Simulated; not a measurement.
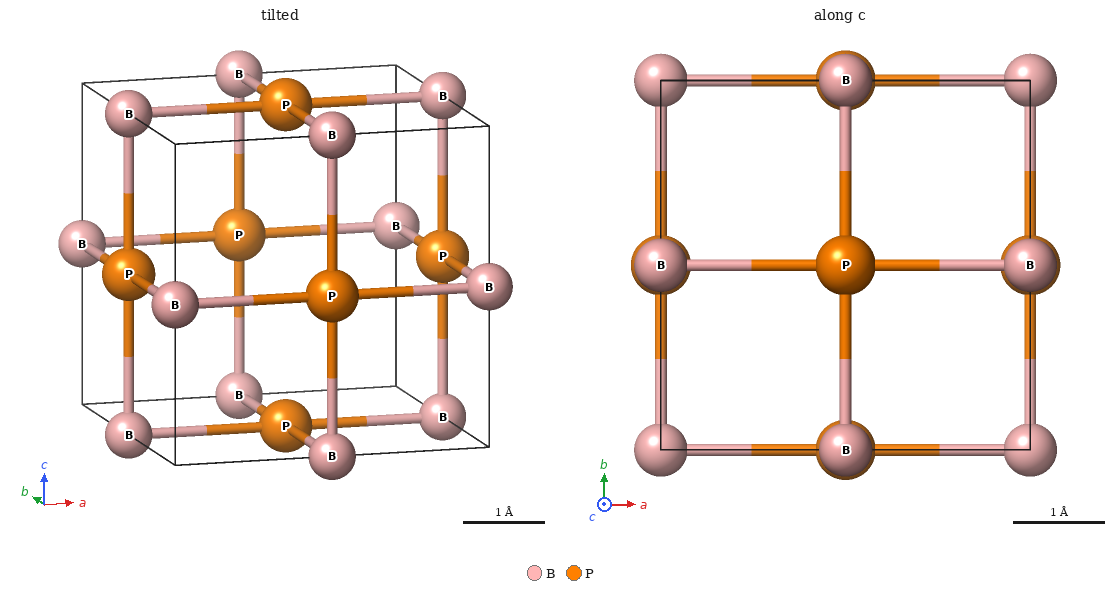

We look at a ball-and-stick model of the crystal slightly off an axis and along the c axis. The lines enclose the conventional unit cell; boundary atoms appear with their images. Cell: a = 4.07 Å, b = 4.07 Å, c = 4.07 Å, α = 90.00°, β = 90.00°, γ = 90.00°.

Provenance: a structure type filled with these elements by a generator (whether the compound takes this form wasn't checked). Earlier steps of the study may have refined or changed the cell and positions. The program was used for an electronic-structure calculation on it.

> Characterise what is shown.

The compound is BP. Space group Pm-3m (No. 221), lattice primitive cubic. One cell contains 3 B, 3 P, 6 atoms in all. B is coordinated by four P in a square planar arrangement at about 2.0 Å. Each P is bonded to four B in a square planar arrangement at about 2.0 Å. The bonds build a three-dimensional framework.

Electronic-structure method: DFT PBE, scalar-relativistic, plane waves, PAW. Parameters: E_cut = 420 eV, a 10×10×10 grid in reciprocal space, Gaussian smearing of 0.1 eV, no spin polarisation.

> What does the calculation say: metal or gapped?

No gap: in this calculation bands cross the Fermi level.

> How charged are the atoms, by the Bader scheme?

B +0.07 e; P -0.07 e.

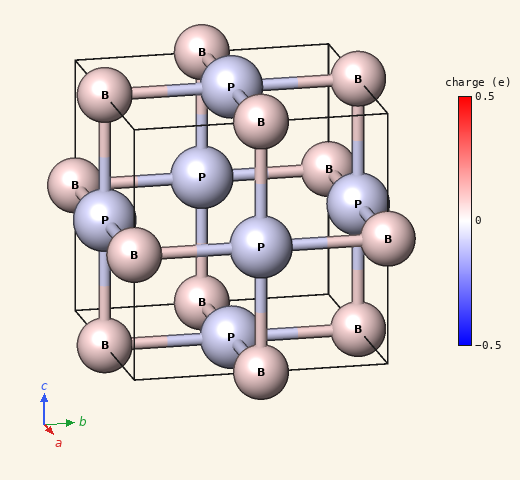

The atoms coloured by those charges. The run's cell of 6 atoms is drawn.

> Does this geometry sit at a stationary point of the energy?

Yes. All forces vanish to within 0.01 eV/Å. The pressure is 0.0 GPa, close to zero.

The PBE single point behind this (6 atoms in its input) took 59 s of wall time on one thread of Arm Neoverse V2, with a peak memory of 0.37 GiB. Launch command: `dft run input.yaml --threads 1 --pin off --max-ram 2048MiB --backend cpu --events-out ev --progress --plain --runs-dir out`. The host was shared, and the program was a development build.
